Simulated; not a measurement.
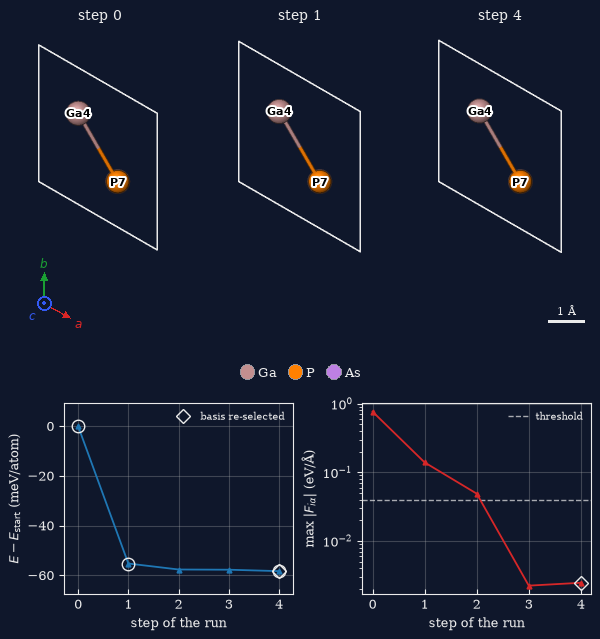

Frames of a relaxation of a crystal of Ga3As2P (a generated structure, set up in P6_3mc) (coarse preliminary run), marked on the history of the run. A ball-and-stick model of the cell of the calculation, seen along the c axis.

All numbers below come from DFT PBE, scalar-relativistic, plane waves, PAW.

Input file:
```yaml
crystal:
  lattice:
    - [3.86274833, 0.0, 0.0]
    - [-1.93137416, 3.34523818, 0.0]
    - [0.0, 0.0, 19.1027976]
  atoms:
    - { symbol: Ga, position: [0.66666667, 0.33333333, 0.16668483] }
    - { symbol: Ga, position: [0.66666667, 0.33333333, 0.50001816] }
    - { symbol: Ga, position: [0.66666667, 0.33333333, 0.83335149] }
    - { symbol: Ga, position: [0.33333333, 0.66666667, 1.816e-05] }
    - { symbol: Ga, position: [0.33333333, 0.66666667, 0.33335149] }
    - { symbol: Ga, position: [0.33333333, 0.66666667, 0.66668483] }
    - { symbol: P, position: [0.66666667, 0.33333333, 0.95798184] }
    - { symbol: P, position: [0.33333333, 0.66666667, 0.45798184] }
    - { symbol: As, position: [0.66666667, 0.33333333, 0.29131518] }
    - { symbol: As, position: [0.66666667, 0.33333333, 0.62464851] }
    - { symbol: As, position: [0.33333333, 0.66666667, 0.12464851] }
    - { symbol: As, position: [0.33333333, 0.66666667, 0.79131518] }
basis:
  ecutwfc: 420
kpoints:
  mp_grid: { grid: [6, 6, 1] }
hamiltonian:
  xc: pbe
scf:
  occupations: { method: gaussian, width: 0.1 }
  lower_state_search: "off"
output:
  forces: true
  stress: true
  eigenvalues: true
relax:
  adjacent_minimum: "off"
  f_tol: 0.04
  max_steps: 70
  cell: { stress_tol: 0.4 }
```

Command:
```bash
dft run input.yaml --threads 1 --pin off --max-ram 2560MiB --backend cpu --events-out ev --progress --plain --runs-dir out
```

**What happens along the run?**

After 3 accepted moves (4 points after the start) the energy has fallen by 58.3 meV per atom. Largest force component: 0.77 eV/Å at the start, 0.0024 eV/Å at the end. Pressure: 8.35 GPa at the start and 0.02 GPa at the end. At 1 point the geometry stayed and the basis and grid were re-selected for the new cell (energy shift of 0.6 meV per atom at most each time). The largest moves relative to the cell, 0.065 Å, are those of Ga2, Ga3, Ga4 and Ga5. Ga5 goes along +c. Largest moves by element: Ga 0.065 Å, As 0.031 Å, P 0.003 Å. Cell: a = b 3.863 → 3.993 Å (+3.4 %), c 19.103 → 19.738 Å (+3.3 %). Volume +10.4 %. Near-neighbour distances that change, for instance: Ga1–As9 2.381 → 2.487 Å, Ga1–As11 2.370 → 2.461 Å, Ga2–P8 2.370 → 2.428 Å, Ga3–P7 2.381 → 2.399 Å. The space group stays P6_3mc (No. 186). Cost: 41 s on 1 thread of Intel(R) Xeon(R) 6975P-C (Granite Rapids) (shared host), peak memory 0.6 GiB. Energy changes below include the shifts from bases selected anew. From step 0 to 1: Ga atoms move most (0.07 Å), volume +8.0 %, energy −55.3 meV per atom. From step 1 to 4: volume +2.2 %, energy −3.1 meV per atom.
